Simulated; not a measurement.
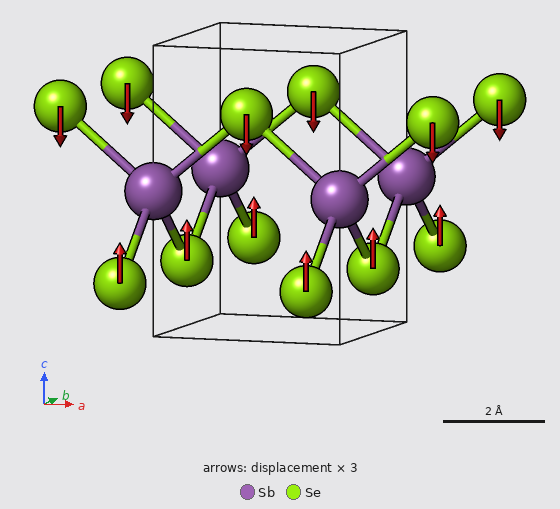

A relaxation of a crystal of SbSe₂ (a generated structure, set up in P-4m2) (coarse preliminary run). The starting structure is drawn; red arrows show the displacements (the part carried along by the change of the cell is left out), 3 times their true length.

The picture is a ball-and-stick view of the cell of the calculation, seen slightly off an axis.

All numbers below come from an electronic-structure code, DFT PBE, scalar-relativistic, plane waves, PAW. Settings: plane-wave cutoff 420 eV; k-point mesh 4 × 4 × 4; occupations gaussian; smearing width 0.1 eV; no spin polarisation; cell and atoms relaxed; force threshold 0.04 eV/Å; at most 70 steps.

Question: Atoms of which element are displaced furthest, and by how much?

Answer: Selenium: up to 0.28 Å, against 0.00 Å for antimony.

Question: What happened in the run?

Answer: The largest moves relative to the cell, 0.28 Å, are those of Se atoms. Sb stays in place. Cell: a = b 3.941 → 4.267 Å (+8.3 %), c 5.844 → 6.399 Å (+9.5 %). Volume +28.3 %. Near-neighbour distances that change, for instance: Sb–Se 2.553 → 2.607 Å. Bond angles that change, for instance: Sb–Se–Sb 101.0° → 109.9°, Se–Sb–Se 101.0° → 109.9°, Se–Sb–Se 113.8° → 109.3°. The space group stays P-4m2 (No. 115). After 7 accepted moves (9 points after the start) the energy has fallen by 95.3 meV per atom. The largest force component goes from 0.66 to 0.016 eV/Å. Pressure: 5.94 GPa at the start and 0.15 GPa at the end. The line search rejected the trial step at point 3 of the run, counted from 0. The SCF was repeated once at an unchanged geometry on a basis and grid sized afresh for the cell, which shifted the energy by 1.5 meV per atom at most. The run took 56 s on 1 thread of Arm Neoverse V1 (shared host), peak memory 0.36 GiB.

Limits of the set-up: the k-point mesh may be coarse for a cell with partly filled bands.
